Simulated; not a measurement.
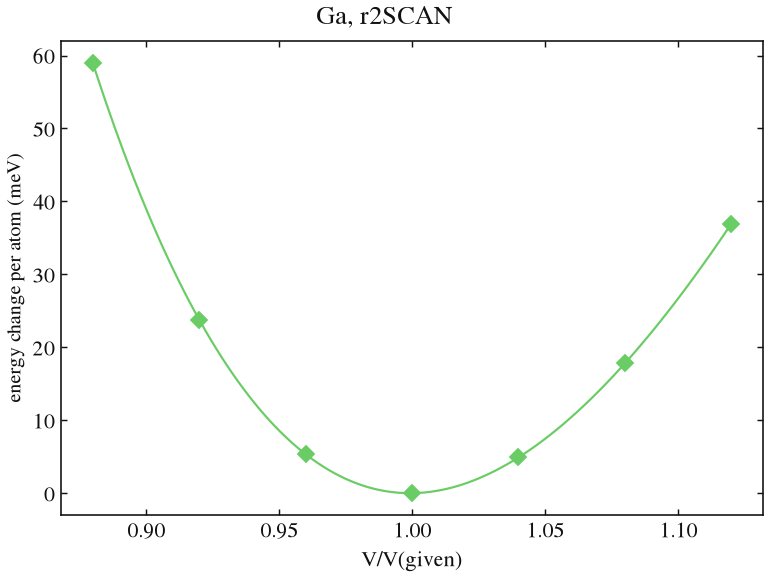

The figure shows the energy change per atom against V/V(given) for Ga, space group P6/mmm (No. 191).

Structure:
```
CELL_PARAMETERS angstrom
4.60216 0.00000 0.00000
-2.30108 3.98559 0.00000
0.00000 0.00000 2.99501
ATOMIC_POSITIONS crystal
Ga 0.00000 0.00000 0.00000
Ga 0.33333 0.66667 0.50000
Ga 0.66667 0.33333 0.50000
```

How it was computed, with an electronic-structure code: plane-wave DFT, scalar-relativistic PAW made under PBE with cores redone for the functional, no dispersion; the given relaxed cell is scaled uniformly, energy at zero smearing counts from the unscaled cell, pressure at the given Fermi-Dirac smearing is positive in compression. Level: r2SCAN, no spin polarisation.

wave cutoff 500 eV; smearing width 0.1 eV; k mesh 9×9×12.

V(given) is 18.31 Å³/atom.

From this curve and the settings, what does the calculation give for the pressure at the same points?

The pressure falls from 9.93 GPa at V/V(given) 0.88 to −4.71 GPa at 1.12, and changes sign near 1.00.

```json
{"V/V(given)": "0.88", "pressure (GPa)": "9.93"}
{"V/V(given)": "0.92", "pressure (GPa)": "5.79"}
{"V/V(given)": "0.96", "pressure (GPa)": "2.55"}
{"V/V(given)": "1.00", "pressure (GPa)": "0.02"}
{"V/V(given)": "1.04", "pressure (GPa)": "-1.96"}
{"V/V(given)": "1.08", "pressure (GPa)": "-3.50"}
{"V/V(given)": "1.12", "pressure (GPa)": "-4.71"}
```

Time and hardware: 7 timed runs behind this (r2SCAN equation of state; inputs of 3 atoms) took 15 to 26 s of wall time each (median 22 s), on one thread of Intel Xeon Platinum 8259CL (Skylake/Cascade Lake). Launch command: `dft run input.yaml --threads 1 --pin off --max-ram 3584MiB --backend cpu --events-out ev --progress --plain --runs-dir out`. The hosts were shared, and the program was a development build.
